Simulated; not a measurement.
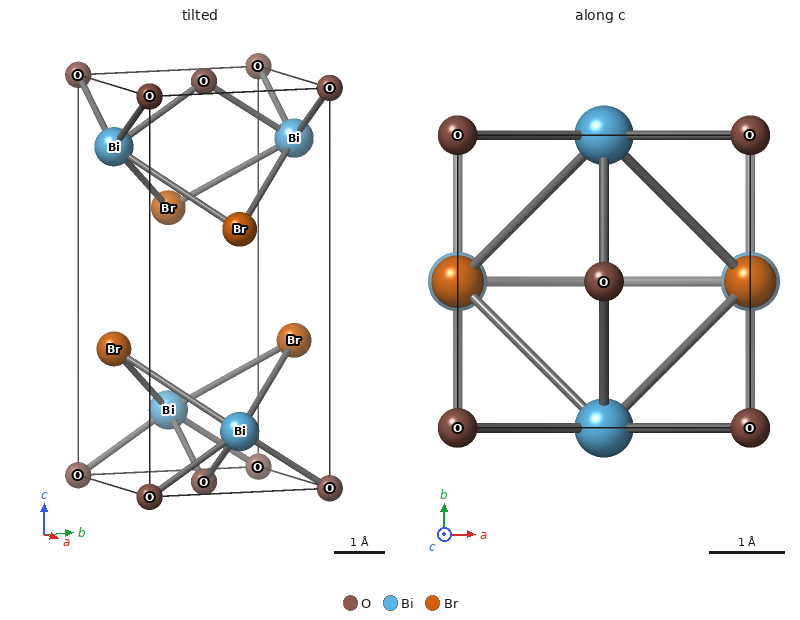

View slightly off an axis and along the c axis, drawn as a ball-and-stick model. Thin lines show the conventional unit cell, with boundary atoms drawn in all their periodic places.

BiBrO, PbFCl type, space group P4/nmm (No. 129), a = 3.919 Å, b = 3.919 Å, c = 8.159 Å, α = 90.00°, β = 90.00°, γ = 90.00°. Its origin is a structure type filled with these elements by a generator (whether the compound takes this form wasn't checked). Earlier steps of the study may have refined or changed the cell and positions. A calculation with the program used it as input.

This one geometry was computed with an electronic-structure code (DFT, plane waves, PAW) at six levels of theory: dielectric-dependent PBE0 (fraction 1/eps_inf of PBE), r2SCAN, LDA, HSE06, r2SCANh and PBE.

Q: Which level gives the highest pressure at this volume, and what does that say about its equilibrium volume?

A: Highest: PBE (3.7 GPa), which points to the largest equilibrium volume. Lowest, with the smallest volume: LDA (-2.7 GPa). Levels within 0.5 GPa of each other can't be told apart.

Q: How does the band gap change with the level of theory?

A: LDA: a gap of 2.04 eV, indirect; PBE: a gap of 2.17 eV, indirect; r2SCAN: a gap of 2.55 eV, indirect; HSE06: a gap of 3.04 eV, indirect; dielectric-dependent PBE0 (fraction 1/eps_inf of PBE): a gap of 3.09 eV, indirect; r2SCANh: a gap of 3.12 eV, indirect.

Q: Collect the results in a table.

A:
| level | cutoff (eV) | k-mesh of the run's cell | gap (eV) | pressure (GPa) |
| --- | --- | --- | --- | --- |
| dielectric-dependent PBE0 (fraction 1/eps_inf of PBE) | 420 | 4×4×2 | 3.09 | 1.6 |
| r2SCAN | 500 | 6×6×4 | 2.55 | 1.2 |
| LDA | 420 | 6×6×4 | 2.04 | -2.7 |
| HSE06 | 420 | 4×4×2 | 3.04 | 0.3 |
| r2SCANh | 500 | 4×4×2 | 3.12 | 0.3 |
| PBE | 420 | 6×6×4 | 2.17 | 3.7 |

Gaps are taken on the k-mesh, the band path or extra points of each run.

Time and hardware: 6 timed runs behind this (inputs of 6 atoms) took 2.8 to 65 s of wall time each (median 27 s), on 4 threads of Arm Neoverse V2. Of these: LDA single point, 2.8 s; PBE band structure, 5 s; r2SCAN single point, 5.7 s; HSE06 single point, 48 s; r2SCANh single point, 62 s. Launch command: `dft run input.yaml --threads 4 --pin off --max-ram 7372MiB --backend cpu --events-out ev --progress --plain --runs-dir out`. The times give a sense of scale, and aren't a controlled comparison. The hosts were shared with other jobs. The program was a development build.
